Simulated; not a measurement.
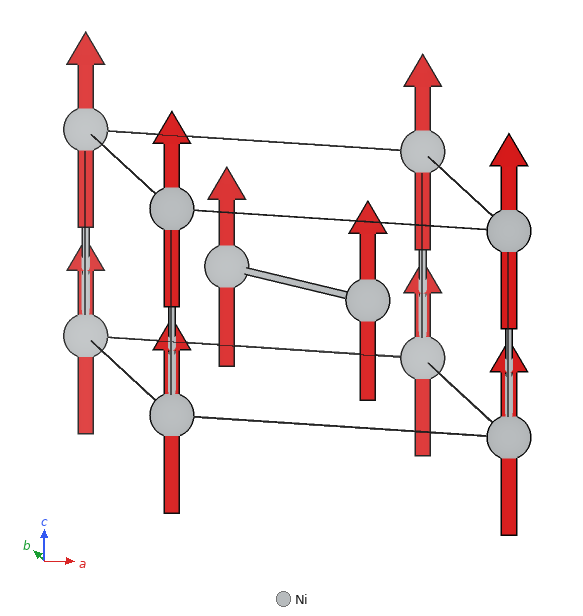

Ball-and-stick representation of a periodic structure, projected slightly off an axis. The simulation cell is outlined; an atom on or near a face, edge or corner is repeated at each equivalent position. Arrows are the site magnetic moments above 0.25 μB; longer means larger, and red and blue are up and down (without spin-orbit coupling the axis itself is arbitrary).

This is the state reached for Ni. All computed values are from the program, DFT PBE, scalar-relativistic, plane waves, PAW. Settings: a kinetic-energy cutoff of 420 eV, k-mesh 15×15×18, Gaussian smearing of 0.1 eV, collinear spins.

Read the magnetic state from the picture.

Answer. Ferromagnetic (within this cell). Site moments: 3 Ni +0.6 to +0.7 μB. The net spin moment of the whole cell is 1.9 μB.

The model was built from a textbook structure type filled with this element (whether it is the usual form wasn't checked). The picture shows the end point of a geometry optimisation with DFT PBE, scalar-relativistic, plane waves, PAW.

Run time: the PBE cell relaxation behind this (3 atoms in its input) took 1.7 min of wall time on one thread (processor not recorded). The program was a development build.
